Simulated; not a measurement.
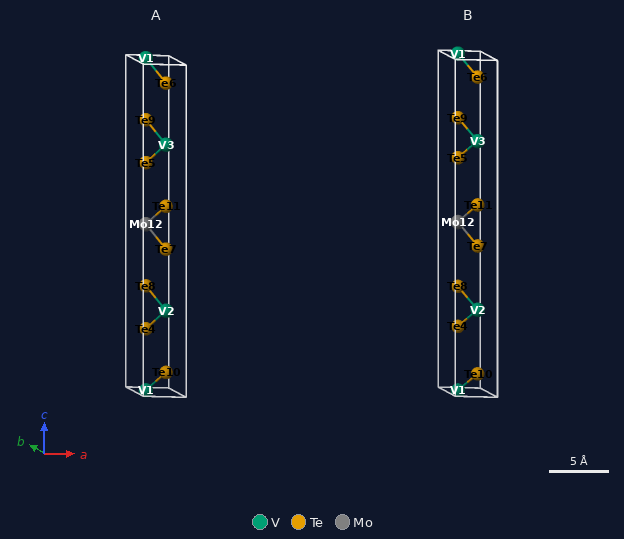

Two geometries of a crystal of V$_{3}$Te$_{8}$Mo (a generated structure, set up in P-6m2) (coarse preliminary run), drawn at one scale. One is the start of a relaxation, the other its converged end. The picture is a ball-and-stick view of the cell of the calculation, seen slightly off an axis.

These are results of an electronic-structure code, DFT PBE, scalar-relativistic, plane waves, PAW, not measurements. (plane-wave cutoff 420 eV; k-point mesh 6 × 6 × 1; occupations gaussian; smearing width 0.1 eV; collinear spin; cell and atoms relaxed; force threshold 0.04 eV/Å; at most 70 steps)

### Which geometry has the lower energy?

Structure B is the relaxed one. The largest moves relative to the cell, 0.16 Å, are those of Te5 and Te8. Te5 goes along +c. By element the largest moves are Te 0.16 Å, V 0.01 Å. Mo stays in place. The drawn cell changes as follows: a = b 3.656 → 3.598 Å (−1.6 %), c 29.040 → 29.444 Å (+1.4 %); the volume changes by −1.8 %. Among the contacts that change: V2–Te8 2.822 → 2.715 Å, V1–Te10 2.822 → 2.715 Å, Te11–Mo12 2.822 → 2.744 Å. Bond angles that change, for instance: Te4–V2–Te8 83.2° → 80.2°, V2–Te4–V2 80.7° → 83.0°, Te4–V2–Te4 80.7° → 83.0°. The space group stays P-6m2 (No. 187). After 4 accepted moves (5 points after the start) the energy has fallen by 61.9 meV per atom. The largest force component goes from 1.3 to 0.024 eV/Å. Pressure: −5.40 GPa at the start and 0.12 GPa at the end. At 1 point the geometry stayed and the basis and grid were re-selected for the new cell (energy shift of 0.1 meV per atom at most each time). Cost: 2.7 min on 4 threads of Arm Neoverse V2, on a shared host, peak memory 1.3 GiB.

Limits of the set-up: without a dispersion correction the spacing of layers or molecules that only dispersion holds together is unreliable.
